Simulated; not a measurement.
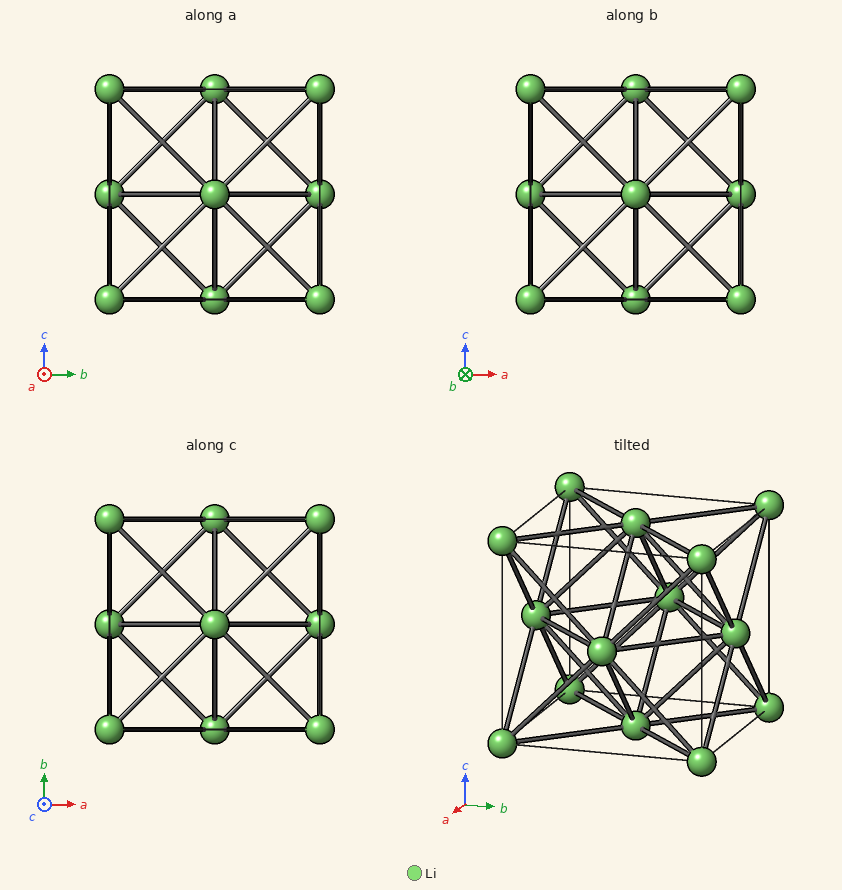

Structure drawing (ball-and-stick), viewed along the a axis, along the b axis, along the c axis and slightly off an axis. Lines trace the edges of the conventional unit cell.

Lattice parameters: a = 4.325 Å, b = 4.325 Å, c = 4.325 Å, α = 90.00°, β = 90.00°, γ = 90.00°. Put a along x and b in the xy plane.

Question: Give the atomic positions as a POSCAR file.

Answer:
```
Li
1.0
     4.325    0.000    0.000
     0.000    4.325    0.000
     0.000    0.000    4.325
Li
4
Direct
  0.0000 0.0000 0.0000
  0.0000 0.5000 0.5000
  0.5000 0.0000 0.5000
  0.5000 0.5000 0.0000
```

Its origin is a structure type filled with this element by a generator (whether the element takes this form wasn't checked). The cell was then set to another volume. A calculation with the program used it as input.

Timing: the PBE single point with spin-orbit coupling behind this took 2.7 s on 4 threads (processor not recorded). The program was a development build.
